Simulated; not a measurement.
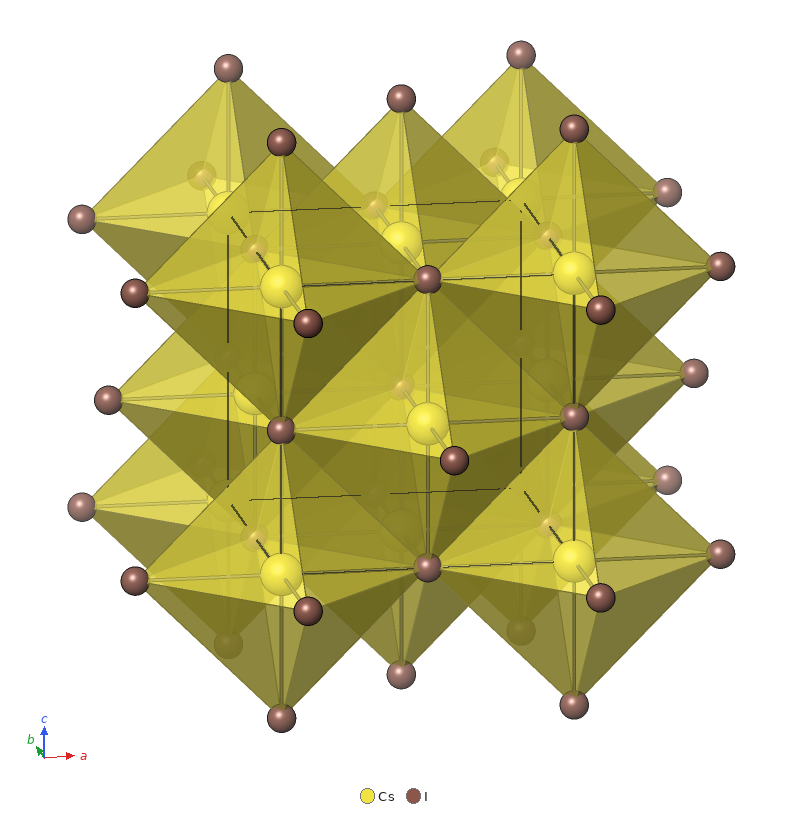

Shown here is a polyhedral view of the crystal, taken slightly off an axis. Atoms at the boundary of the conventional unit cell (the box) are drawn once for each face, edge or corner they touch. A few atoms beyond the faces are included.

CsI, rock salt (NaCl type), space group Fm-3m (No. 225), a = 7.608 Å, b = 7.608 Å, c = 7.608 Å, α = 90.00°, β = 90.00°, γ = 90.00°. The structure comes from a structure type filled with these elements by a generator (whether the compound takes this form wasn't checked). The cell was then strained or its atoms displaced on purpose. It was the input of a calculation with the program.

This one geometry was computed with an electronic-structure code (DFT, plane waves, PAW) at three levels of theory: PBE, r2SCAN and HSE06. It was relaxed with r2SCAN and then strained.

**How does the band gap change with the level of theory?**

PBE: a gap of 4.08 eV, direct; r2SCAN: a gap of 4.63 eV, direct; HSE06: a gap of 5.05 eV, direct.

**Collect the results in a table.**

| level | cutoff (eV) | k-mesh of the run's cell | gap (eV) | pressure (GPa) |
| --- | --- | --- | --- | --- |
| PBE | 420 | 6×6×6 | 4.08 | 1.0 |
| r2SCAN | 500 | 6×6×6 | 4.63 | 0.8 |
| HSE06 | 420 | 4×4×4 | 5.05 | 0.9 |

Gaps are taken on the k-mesh, the band path or extra points of each run.

Wall-clock times with 2 atoms in the input: PBE single point, 1.1 s; r2SCAN single point, 2.4 s; HSE06 single point, 34 s. They ran on 4 threads (processor not recorded). Launch command: `dft run input.yaml --threads 4 --pin off --max-ram 3686MiB --backend cpu --events-out ev --progress --plain --runs-dir out`. This isn't a like-for-like benchmark. The program was a development build.
